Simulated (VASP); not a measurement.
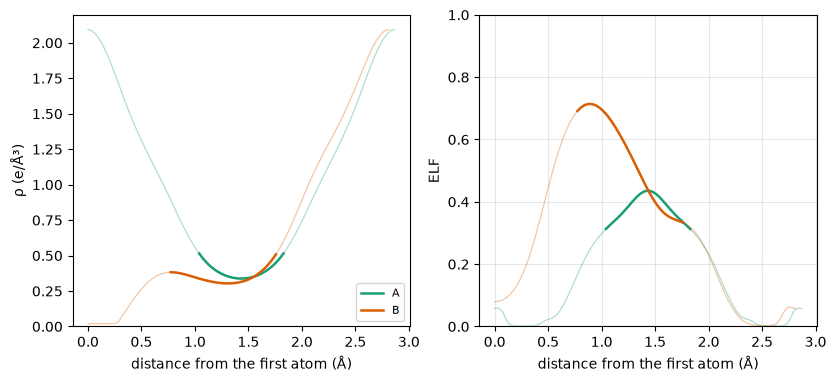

SiOs. Valence charge density (pseudo) and electron localisation function along straight lines between neighbouring atoms. Thin, pale parts lie inside the atomic spheres.

Space group P4/mmm; a structure from a database of computed crystals, not necessarily the ambient phase; a generated structure, not necessarily the stable one; computed pressure about −31 GPa in this cell.

All numbers below come from VASP, Kohn-Sham DFT of a periodic cell, PBE, VASP PAW PBE potentials, recommended.

Core electrons are frozen (PAW), and the valence fields are smoothed inside the atomic spheres.

> Which curve belongs to which contact (Os–Os and Si–Os)? The first atom named is at distance zero.

Curve A: Os–Os (2.87 Å): the density is about 0.34 e/Å³ at the midpoint; the ELF is about 0.45 at the midpoint. Curve B: Si–Os (2.81 Å): ρ at the midpoint is about 0.31 e/Å³; the ELF peaks at about 0.70 in the valence shell of Si, 0.9 Å from its nucleus, and is about 0.45 at the midpoint.

Cost: the PBE single point behind this (2 atoms in its input) took 18 s (wall time) on one MPI rank of Intel Xeon Platinum 8375C (Ice Lake). Command: `mpirun -np 1 vasp_std > vasp.out`. The host was shared, so the time is rough.
